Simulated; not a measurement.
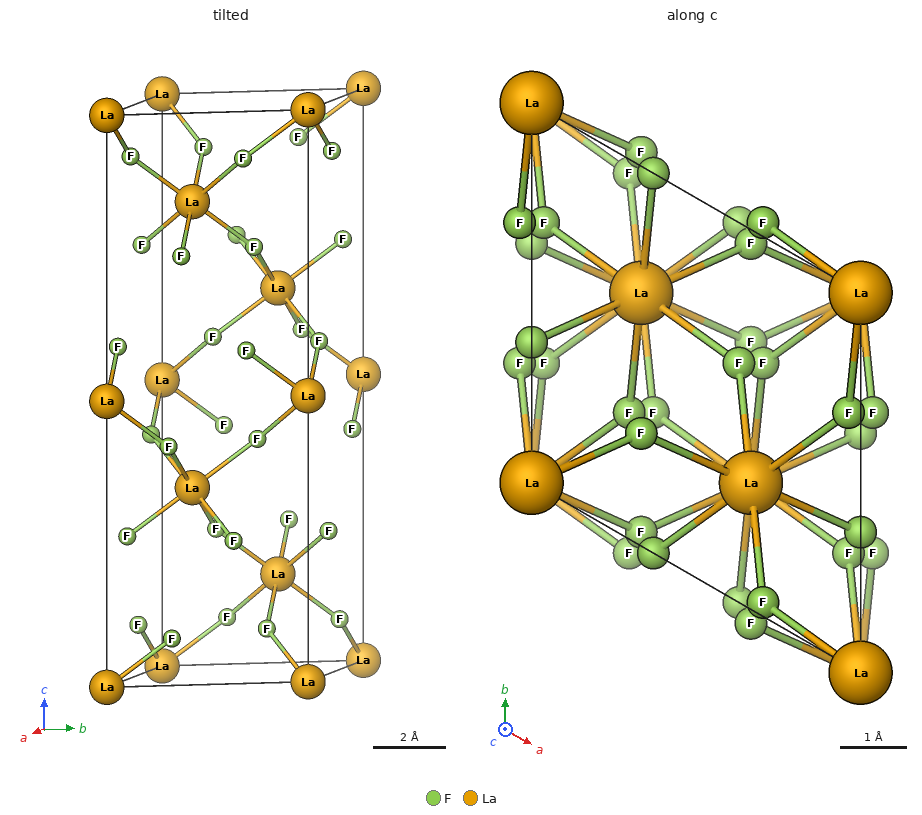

An orthographic ball-and-stick view of the structure, slightly off an axis and along the c axis. One conventional unit cell is framed, with atoms on its boundary repeated. Cell: a = 5.78 Å, b = 5.78 Å, c = 16.00 Å, α = 90.00°, β = 90.00°, γ = 120.00°.

Where the cell comes from: a generated cell, made by putting these elements into a known structure type (the compound may or may not exist in this form). No relaxation was applied. It went into a calculation with the program.

### In words:

Its composition is LaF$_{3}$. The atoms follow space group R-3c (No. 167); the Bravais lattice is rhombohedral (trigonal R). Cell content 6 La, 18 F; Z = 6. Around each F lie two La in a bent arrangement at about 2.3 Å. La is linked to six F in an octahedral arrangement at about 2.3 Å. The bonds build a three-dimensional framework.

Computational set-up: unnamed code, DFT, PAW plane waves, PBE, wavefunction cutoff 420 eV, k-points about 0.22 Å⁻¹ apart, Fermi-Dirac smearing of 0.018 eV, no spin polarisation.

### Is the electronic structure metallic or gapped?

An insulator at this level, with a gap of 7.20 eV on the k-mesh.

### Predict the Bader charges.

La +2.30 e; F -0.77 e.

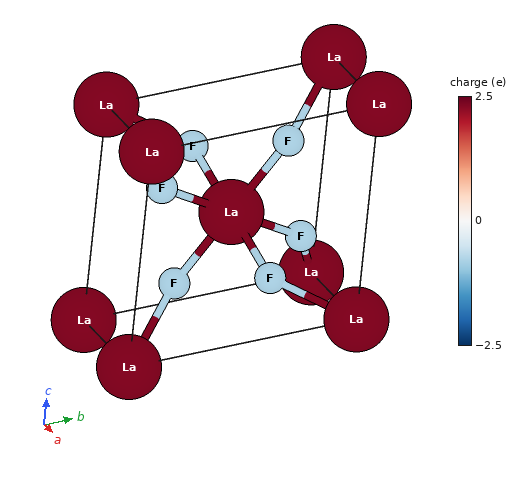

The atoms coloured by those charges. The run's cell of 8 atoms is drawn, so axes and origin can differ from the first picture.

### Does the calculation find this structure at rest?

No. The largest force is 0.52 eV/Å, on F. The pressure is 9.7 GPa, so the cell would expand.

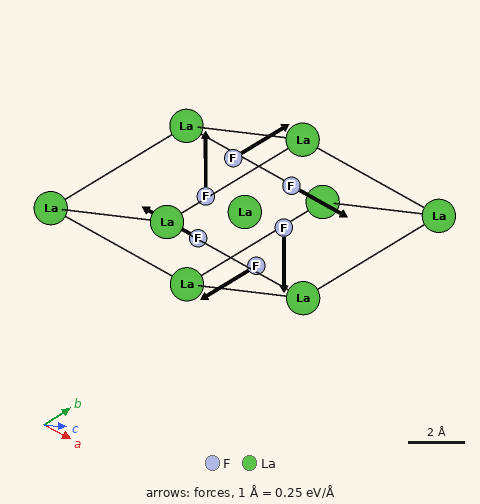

The forces as arrows. The run's cell of 8 atoms is drawn, so axes and origin can differ from the first picture.

The run behind this (8 atoms in its input) took 70 s of wall time on one thread (processor not recorded). The program was a development build.
